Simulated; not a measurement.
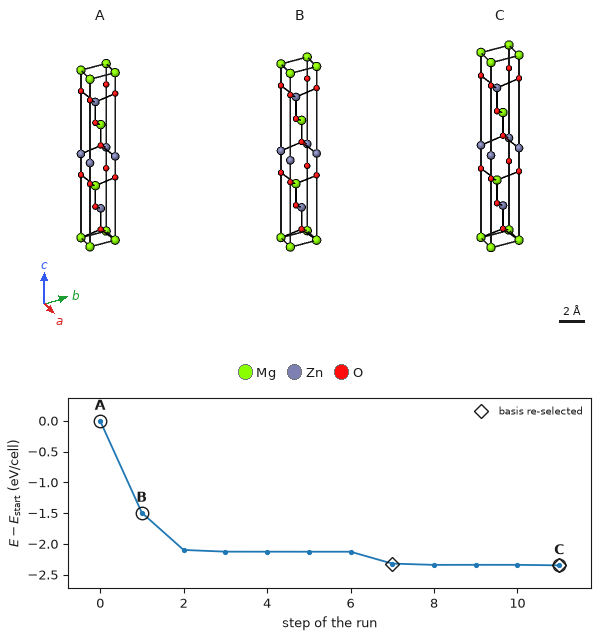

Frames of a relaxation of crystalline MgZnO$_{2}$ (a generated structure, set up in R3m), marked on the history of the run. The picture is a ball-and-stick view of the conventional cell (3 times the calculation's cell), seen slightly off an axis. Lengths and directions refer to the drawn axes.

Method: DFT, PBE, plane waves, PAW. Settings: plane-wave cutoff 420 eV; k-point mesh 10 × 10 × 10; occupations fermi dirac; smearing width 0.02 eV; no spin polarisation; cell and atoms relaxed; force threshold 0.005 eV/Å.

### What happens along the run?

The largest moves relative to the cell, 0.023 Å, are those of Mg and O atoms. Largest moves by element: O 0.023 Å, Mg 0.022 Å, Zn 0.014 Å. The drawn cell changes as follows: a = b 2.937 → 3.268 Å (+11.3 %), c 14.389 → 15.894 Å (+10.5 %); the volume changes by +36.8 %. Near-neighbour distances that change, for instance: O–Zn 1.799 → 2.009 Å, Mg–O 1.799 → 1.985 Å. The space group stays R3m (No. 160). The energy falls by 2.347 eV per cell of the calculation in 9 accepted moves (11 points after the start). Largest force component: 0.94 eV/Å at the start, 0.0014 eV/Å at the end. The pressure goes from 74.51 to 0.04 GPa. The SCF was repeated twice at an unchanged geometry on a basis and grid sized afresh for the cell, which shifted the energy by 0.193 eV per cell of the calculation at most. The run took 64 s on 2 threads of Arm Neoverse V2 (shared host), peak memory 0.45 GiB. Energy changes below include the shifts from bases selected anew. From step 0 to 1: an O atom moves most (0.02 Å), volume +12.7 %, energy −1.494 eV per cell of the calculation. From step 1 to 11: volume +21.4 %, energy −0.854 eV per cell of the calculation.

```
step  E − E(0), meV/atom  largest force component, eV/Å  pressure, GPa  volume, Å³/atom                      note
   0                0.00                         0.9368          74.51            8.958                          
   1             -373.43                         0.3094          34.29           10.093                          
   2             -524.32                         0.1751           6.03           11.407                          
   3             -531.19                         0.0913           0.93           11.729                          
   4             -531.37                         0.0562          -0.11           11.798                          
   5             -531.44                         0.0162          -0.01           11.792                          
   6             -531.44                         0.0024           0.00           11.791                          
   7             -579.67                         0.0271           5.10           11.791  same geometry, new basis
   8             -584.93                         0.0060           0.95           12.159                          
   9             -584.63                         0.0178          -0.19           12.272                          
  10             -584.75                         0.0015           0.00           12.253                          
  11             -586.84                         0.0014           0.04           12.253  same geometry, new basis
```
